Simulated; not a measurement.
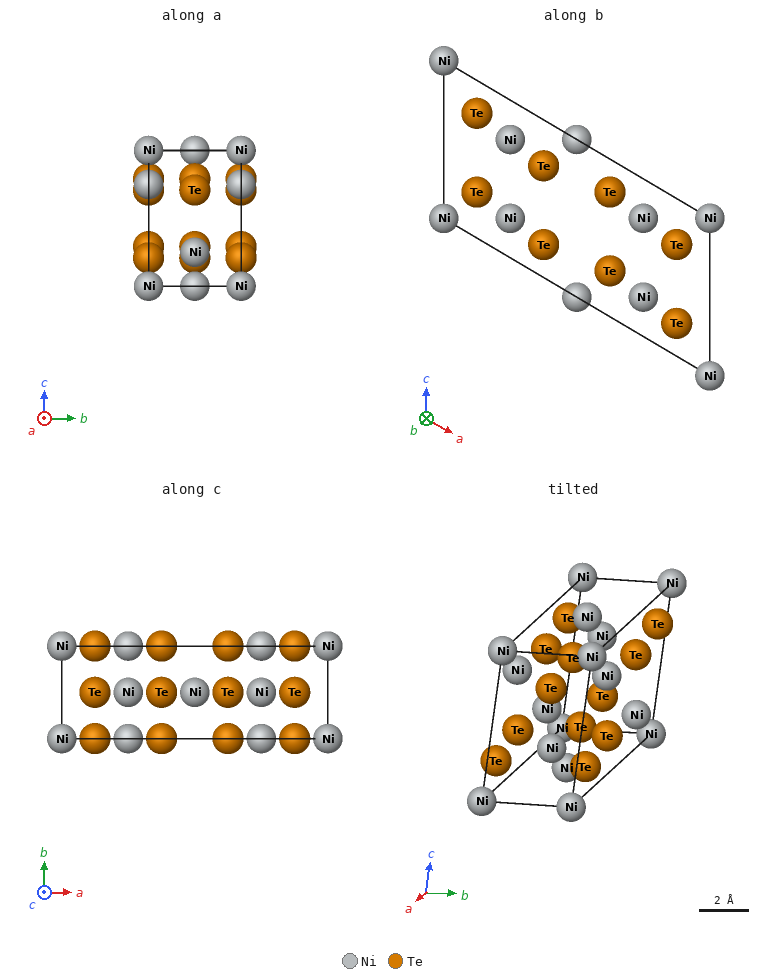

Spheres-only representation of a periodic structure, projected along the a axis, along the b axis, along the c axis and slightly off an axis. One conventional unit cell is outlined, and atoms on its boundary appear in each equivalent place.

Lattice parameters: a = 12.867 Å, b = 3.850 Å, c = 6.560 Å, α = 90.00°, β = 120.61°, γ = 90.00°.

Record the structure as a table of Wyckoff sites.

Space group C2/m (No. 12).
```tsv
atom	site	x	y	z
Ni	2a	0.0000	0.0000	0.0000
Ni	4i	0.7500	0.0000	0.7500
Te	4i	0.8753	0.0000	0.2087
Te	4i	0.8753	0.5000	0.7087
```

Shown is a generated cell, made by putting these elements into a known structure type (the compound may or may not exist in this form), as it stood before any relaxation. It was run through an electronic-structure code as a DFT input.

At this level of theory the cell isn't at rest (compressed, at 4 GPa and force components up to 0.6 eV/Å), so its distances can differ from those at equilibrium, the more so the softer the solid.

Timing: the run behind this (7 atoms in its input) took 2.6 min of wall time on one thread (processor not recorded). The program was a development build.
